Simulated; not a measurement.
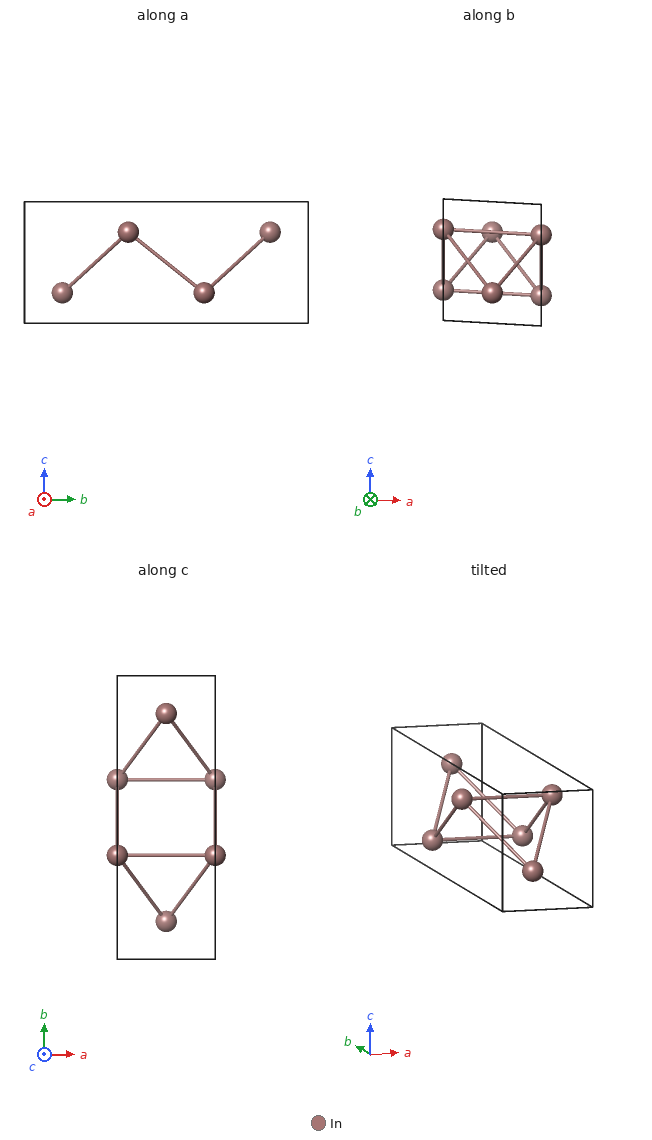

Structure drawing (ball-and-stick), viewed along the a axis, along the b axis, along the c axis and slightly off an axis. The edges of the conventional unit cell are marked.

Lattice parameters: a = 3.0246 Å, b = 8.7557 Å, c = 3.7499 Å, α = 90.000°, β = 93.258°, γ = 90.000°.

> From the views, write a CIF in P1 with every atom of the cell, with free fractional coordinates to two decimals.

```cif
data_structure
_symmetry_space_group_name_H-M 'P 1'
_symmetry_Int_Tables_number 1
_cell_length_a 3.0246
_cell_length_b 8.7557
_cell_length_c 3.7499
_cell_angle_alpha 90.000
_cell_angle_beta 93.258
_cell_angle_gamma 90.000
_cell_volume 99.15
loop_
_atom_site_label
_atom_site_type_symbol
_atom_site_fract_x
_atom_site_fract_y
_atom_site_fract_z
_atom_site_occupancy
In1 In 0.00 0.37 0.75 1
In2 In 0.50 0.13 0.25 1
In3 In 0.50 0.87 0.75 1
In4 In 0.00 0.63 0.25 1
```

The starting point was a structure type filled with this element by a generator (whether the element takes this form wasn't checked). Earlier steps of the study may have refined or changed the cell and positions. An electronic-structure calculation with the program was run on it.

At this level of theory the cell isn't at rest (compressed, at 4 GPa), so its distances can differ from those at equilibrium, the more so the softer the solid.

The r2SCAN equation of state behind this (2 atoms in its input) took 71 s of wall time on one thread of Intel Xeon Platinum 8259CL (Skylake/Cascade Lake). The command was `dft run input.yaml --threads 1 --pin off --max-ram 3584MiB --backend cpu --events-out ev --progress --plain --runs-dir out`. The host was shared, and the program was a development build.
